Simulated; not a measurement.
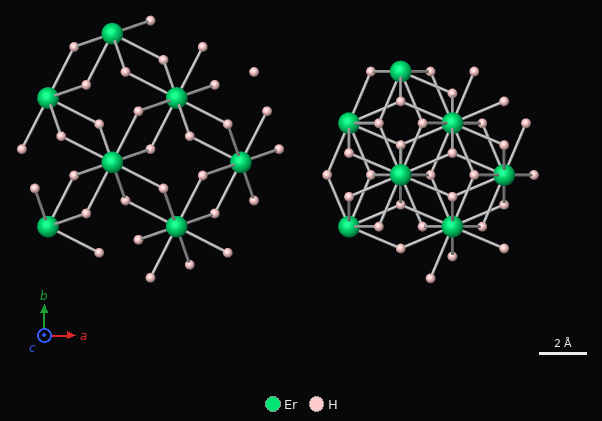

Two geometries of a crystal of ErH4 (a generated structure, set up in I4/m) (coarse preliminary run), drawn at one scale. One is the start of a relaxation, the other its converged end. The picture is a ball-and-stick view of the atoms within 5.8 Å of the atom that moves most (axes of the conventional cell (2 times the calculation's cell)), seen along the c axis. Lengths and directions refer to the drawn axes.

All numbers below come from DFT PBE, scalar-relativistic, plane waves, PAW; 4f electrons in the core of a trivalent norm-conserving potential. (plane-wave cutoff 770 eV; k-point mesh 6 × 6 × 6; occupations gaussian; smearing width 0.1 eV; no spin polarisation; cell and atoms relaxed; force threshold 0.04 eV/Å; at most 70 steps)

**Which one is relaxed?**

The right one is the relaxed one. After 7 accepted moves (8 points after the start) the energy has fallen by 237 meV per atom. The largest force component goes from 0.5 to 0.0015 eV/Å. Pressure: −13.41 GPa at the start and −0.15 GPa at the end. At 1 point the geometry stayed and the basis and grid were re-selected for the new cell (energy shift of less than 0.05 meV per atom at most each time). The largest moves relative to the cell, 0.45 Å, are those of H atoms. Er stays in place. The volume changes by −31.2 %, with a = b 5.477 → 4.403 Å (−19.6 %), c 3.442 → 3.664 Å (+6.5 %). Some distances before and after: Er–H 3.482 → 2.390 Å, Er–Er 3.442 → 3.664 Å, Er–H 2.433 → 2.229 Å, Er–H 2.445 → 2.392 Å. New near contacts form, among them: Er–H (3.48 → 2.39 Å). Bond angles that change, for instance: Er–H–Er 90.0° → 110.5°, Er–H–Er 120.6° → 102.8°. The space group (tolerance 0.01 Å) goes from I4/m (No. 87) to I4/mmm (No. 139).

Timing: the PBE cell relaxation behind this (5 atoms in its input) took 29 s (wall time) on one thread of Arm Neoverse V2, with a peak memory of 0.35 GiB. The command was `dft run input.yaml --threads 1 --pin off --max-ram 2560MiB --backend cpu --events-out ev --progress --plain --runs-dir out`. The host was shared, so the time is rough. The program was a development build.
